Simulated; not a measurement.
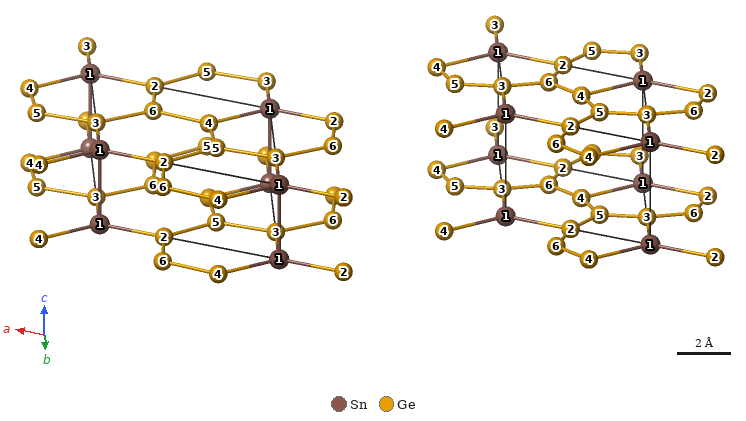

Two geometries of crystalline SnGe$_{5}$ (a generated structure, set up in P-62m) (coarse preliminary run), drawn at one scale. One is the start of a relaxation, the other its converged end. The picture is a ball-and-stick view of the cell of the calculation, seen from a free direction.

Theory: DFT PBE, scalar-relativistic, plane waves, PAW. (plane-wave cutoff 420 eV; k-point mesh 3 × 3 × 4; occupations gaussian; smearing width 0.1 eV; no spin polarisation; cell and atoms relaxed; force threshold 0.04 eV/Å; at most 70 steps)

**Which one is relaxed?**

The left one is the relaxed one. Over 17 accepted moves (19 points after the start) the energy falls by 3598 meV per atom. The largest force component goes from 7 to 0.026 eV/Å. The pressure goes from 72.23 to −0.04 GPa. At 2 points the geometry stayed and the basis and grid were re-selected for the new cell (energy shift of 37.7 meV per atom at most each time). The largest moves relative to the cell, 0.69 Å, are those of Ge2, Ge3 and Ge4. Ge3 goes along +b. Sn stays in place. The drawn cell changes as follows: a = b 6.202 → 7.691 Å (+24.0 %), c 4.213 → 3.058 Å (−27.4 %); the volume changes by +11.6 %. Some distances before and after: Sn1–Sn1 4.213 → 3.058 Å, Ge2–Ge5 1.819 → 2.474 Å, Sn1–Ge2 2.780 → 2.755 Å. Among the angles between lasting bonds that change: Ge5–Ge2–Ge6 159.7° → 127.7°, Sn1–Ge2–Ge5 100.2° → 116.2°. The space group stays P-62m (No. 189). Cost: 2.1 min on 1 thread of Intel(R) Xeon(R) Platinum 8259CL CPU @ 2.50GHz (Skylake/Cascade Lake), on a shared host, peak memory 0.5 GiB.

Limits of the set-up: the k-point mesh may be coarse for a cell with partly filled bands.
